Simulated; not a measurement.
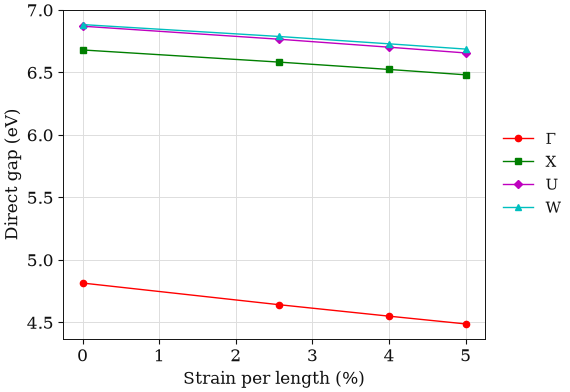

Direct gap at each named k point. The names follow the standardised cell of this lattice; in reduced coordinates of the cell that was run, X is (−0.5, −0.5, 0), U is (−0.375, −0.375, 0.25) and W is (−0.5, −0.25, 0.25).

System: zincblende KCl, space group F-43m (No. 216), 2 atoms in the primitive cell, relaxed with r2SCAN; unstrained, cubic a = 7.015 Å. All lengths are scaled by the strain listed; symmetry fixes the atoms. Points keep the names and reduced coordinates of the unstrained primitive cell. Level of theory: PBE, built-in PAW set, no spin polarisation, no spin-orbit coupling, 6×6×6 k mesh, 420 eV cutoff, Fermi-Dirac smearing of 0.02 eV.

### How does each gap move from 0 % to +5 %?

Γ falls by 0.33 eV, X falls by 0.20 eV, U falls by 0.21 eV and W falls by 0.19 eV.

### How fast do these gaps move with strain?

Straight lines through the points have slopes of −66 at Γ, −40 at X, −43 at U and −39 at W (meV for each 1 % of strain).

The values:
| strain | Γ (eV) | X (eV) | U (eV) | W (eV) |
| --- | --- | --- | --- | --- |
| 0 % | 4.82 | 6.68 | 6.87 | 6.88 |
| +2.56 % | 4.64 | 6.58 | 6.77 | 6.79 |
| +4 % | 4.55 | 6.52 | 6.70 | 6.73 |
| +5 % | 4.49 | 6.48 | 6.66 | 6.69 |

LDA, GGA and most meta-GGA functionals understate gaps. The usual form of KCl is rocksalt.

Run times: 4 timed runs behind this (PBE single point; inputs of 2 atoms) took 0.76 to 0.93 s of wall time each, on 4 threads of Arm Neoverse V1 (where recorded). Launch command of the longest: `dft run input.yaml --threads 4 --pin off --max-ram 4608MiB --backend cpu --events-out ev --progress --plain --runs-dir out`. Some hosts were shared, so the times are rough. The program was a development build.
